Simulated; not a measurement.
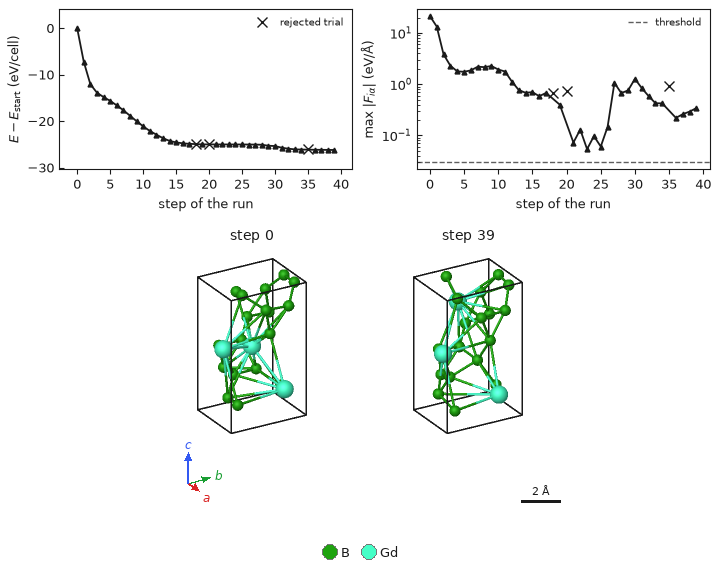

First and last geometry of a relaxation of a defect cell of composition GdB$_{6}$, with the history of the run. The picture is a ball-and-stick view of the cell of the calculation (origin shifted), seen slightly off an axis.

Atoms near the defect were shaken at random by about 0.03 Å in each direction, so part of the fall in energy undoes that.

Method: DFT PBEsol, scalar-relativistic, plane waves, PAW. Set-up: plane-wave cutoff 420 eV; k-point mesh 4 × 4 × 3; occupations gaussian; smearing width 0.05 eV; collinear spin; atoms relaxed in a fixed cell; force threshold 0.03 eV/Å; at most 40 steps.

**What do the curves and the structures tell?**

The relaxation stopped without meeting its thresholds, so the last structure isn't shown to be converged. It used up its limit of 40 steps. The largest move is that of a Gd atom, 2.42 Å roughly along [−1 0 2]. By element the largest moves are Gd 2.42 Å, B 1.73 Å. The cell doesn't change. Among the contacts that change: B–Gd 5.989 → 3.248 Å, B–Gd 5.737 → 3.156 Å, Gd–Gd 3.048 → 5.505 Å, B–Gd 1.765 → 3.991 Å. New near contacts form, among them: B–B (2.97 → 1.66 Å), B–B (3.00 → 1.78 Å), B–B (3.01 → 1.69 Å), B–B (3.01 → 1.81 Å). Near contacts open, among them: B–Gd (1.76 → 3.99 Å), B–Gd (2.40 → 4.07 Å), Gd–Gd (3.05 → 5.51 Å), Gd–Gd (3.07 → 4.19 Å). Among the angles between lasting bonds that change: Gd–B–Gd 74.8° → 142.3°, B–B–B 138.1° → 95.2°, Gd–B–B 133.5° → 175.3°. After 36 accepted moves (39 points after the start) the energy has fallen by 26.186 eV per cell of the calculation. The largest force component goes from 21 to 0.34 eV/Å. The line search rejected the trial steps at points 18, 20, 35 of the run, counted from 0.

```
step  E − E(0), meV/atom  largest force component, eV/Å      note
   0                0.00                        21.4297          
   1             -343.84                        13.3874          
   2             -573.90                         3.8259          
   3             -660.16                         2.2943          
   4             -705.02                         1.7839          
   5             -743.69                         1.7465          
   6             -789.94                         1.8649          
   7             -839.72                         2.1961          
   8             -895.52                         2.1530          
   9             -951.51                         2.2665          
  10            -1004.21                         1.9360          
  12            -1089.54                         1.1251          
  13            -1125.49                         0.7695          
  15            -1169.17                         0.6998          
  16            -1178.45                         0.5829          
  18            -1182.98                         0.6745  rejected
  19            -1189.53                         0.3985          
  21            -1190.06                         0.0725          
  22            -1190.16                         0.1299          
  24            -1190.38                         0.0968          
  25            -1190.56                         0.0606          
  27            -1191.36                         1.0608          
  28            -1193.34                         0.6704          
  30            -1206.60                         1.2708          
  31            -1223.46                         0.8391          
  33            -1240.46                         0.4256          
  34            -1242.53                         0.4216          
  36            -1244.79                         0.2196          
  37            -1245.29                         0.2599          
  39            -1246.97                         0.3427
```

Limits of the set-up: the periodic images lie only 5.8 Å apart, so the values are limited by the cell's size.

Time and hardware: the PBEsol relaxation behind this (21 atoms in its input) lasted 10 min of wall time on 8 threads of Intel Xeon Platinum 8488C (Sapphire Rapids), with a peak memory of 1.5 GiB. The command was `dft run input.yaml --threads 8 --pin off --max-ram 14336MiB --backend cpu --events-out ev --progress --plain --runs-dir out`. The host was shared, so the time is rough. The program was a development build.
